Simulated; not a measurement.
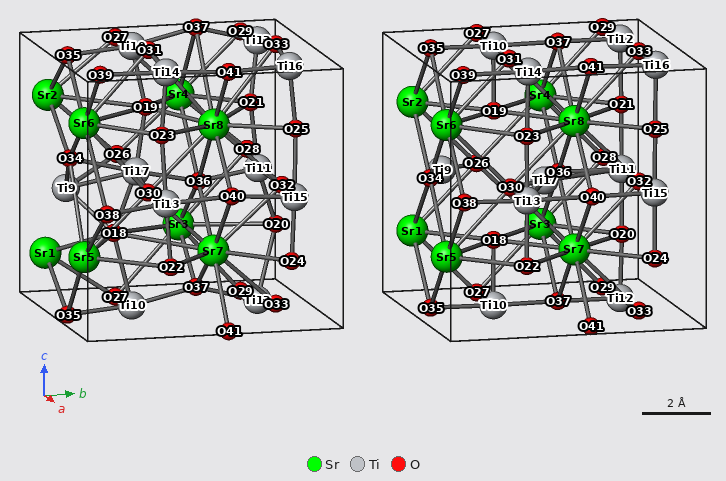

Two geometries of a defect cell of composition Sr8Ti9O24 (cell charge +2), drawn at one scale. One is the start of a relaxation, the other its converged end. The picture is a ball-and-stick view of the cell of the calculation (origin shifted), seen slightly off an axis.

These are results of DFT, PBEsol, PAW, plane waves, not measurements. (plane-wave cutoff 420 eV; k-point mesh 1 × 1 × 1; mesh shifted by (0.25, 0.25, 0.25); no spin polarisation; atoms relaxed in a fixed cell; force threshold 0.03 eV/Å; at most 80 steps)

> Which geometry has the lower energy?

The left one is the relaxed one. The energy falls by 30.013 eV per cell of the calculation in 22 geometry steps. The largest force component goes from 25 to 0.021 eV/Å. Ti17 moves most: 1.54 Å along [−1 −1 0]. Largest moves by element: Ti 1.54 Å, Sr 0.76 Å, O 0.67 Å. The lattice vectors keep their values. Among the contacts that change: Ti17–O26 3.430 → 2.024 Å, Ti17–O34 3.391 → 2.056 Å, Sr1–O34 2.788 → 4.033 Å, Ti9–O20 3.507 → 2.283 Å. New near contacts form, among them: Ti17–O18 (2.62 → 2.03 Å), Ti17–O19 (2.59 → 1.95 Å), Ti17–O26 (3.43 → 2.02 Å), Ti17–O34 (3.39 → 2.06 Å). Near contacts open, among them: Sr1–O26 (2.74 → 3.61 Å), Sr1–O34 (2.79 → 4.03 Å). Bond angles that change, for instance: O30–Ti17–O36 150.2° → 93.0°, O26–Ti9–O34 149.0° → 94.3°, Ti13–O30–Ti17 119.3° → 169.5°.

Limits of the set-up: the periodic images lie only 7.8 Å apart, so the values are limited by the cell's size; the cell is charged, on a uniform background, and energies carry no finite-size correction.

The PBEsol relaxation behind this (41 atoms in its input) took 78 s of wall time on 7 threads of Arm Neoverse V2. The command was `dft run in.yaml --threads 7 --pin off --max-ram 13300MiB --runs-dir r --events-out ev --progress --plain`. The host was shared, so the time is rough. The program was a development build.
